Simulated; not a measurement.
System: hexagonal-diamond (lonsdaleite-type) C, space group P6_3/mmc (No. 194), 4 atoms in the cell, relaxed with r2SCAN; a = 2.503 Å, c = 4.169 Å (hexagonal axes). Starting point: PBE, built-in PAW set, no spin polarisation, no spin-orbit coupling, 6×6×4 k mesh, 420 eV cutoff, fixed occupations. Many-body step: G0W0 with empty bands 67, screening cutoff 120 eV and frequency treatment contour deformation.

In PBE the smallest gap over these k points is 3.32 eV, with direct gaps of 4.99 eV at Γ, 7.67 eV at M and 10.37 eV at K.

What does G0W0 give?

Answer. Over the k points that were corrected, the smallest gap goes from 3.32 eV in PBE (Γ to K) to 4.33 eV in G0W0 (Γ to K), a change of +1.01 eV (+30 %). Counted from the valence top, the lowest empty level moves by +1.57 eV at Γ, +1.13 eV at M and +1.01 eV at K; over the 11 points that were corrected the shifts run from +1.01 to +1.57 eV: a spread of 0.56 eV on a mean of 1.31 eV, so one scissor shift doesn't describe this level. Only two empty levels a point were corrected, so a higher one could drop under them. The top filled level also moves against the valence top, by −0.54 eV at K. Down to 7.2 eV under the top, the filled levels drop by about 0.08 eV more for each eV of depth, so the valence band is stretched by about 8 %.

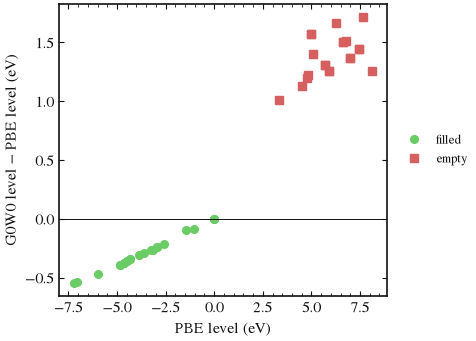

Change of each level from PBE to G0W0 against its PBE energy, both sets counted from their own valence top.

```csv
k point,PBE direct gap (eV),G0W0 direct gap (eV)
Γ,4.99,6.56
M,7.67,9.06
K,10.37,11.92
```

The k mesh is coarse (spacing up to 0.48 Å⁻¹), so the values aren't converged. Bands, cutoffs and mesh are finite, so these values aren't at the basis limit.

Cost: the run behind this (4 atoms in its input) took 18 s of wall time on 2 threads (processor not recorded). Launch command: `dft run input.yaml --threads 2 --pin off --max-ram 2211MiB --backend cpu --events-out ev --progress --plain --runs-dir out`. The program was a development build.
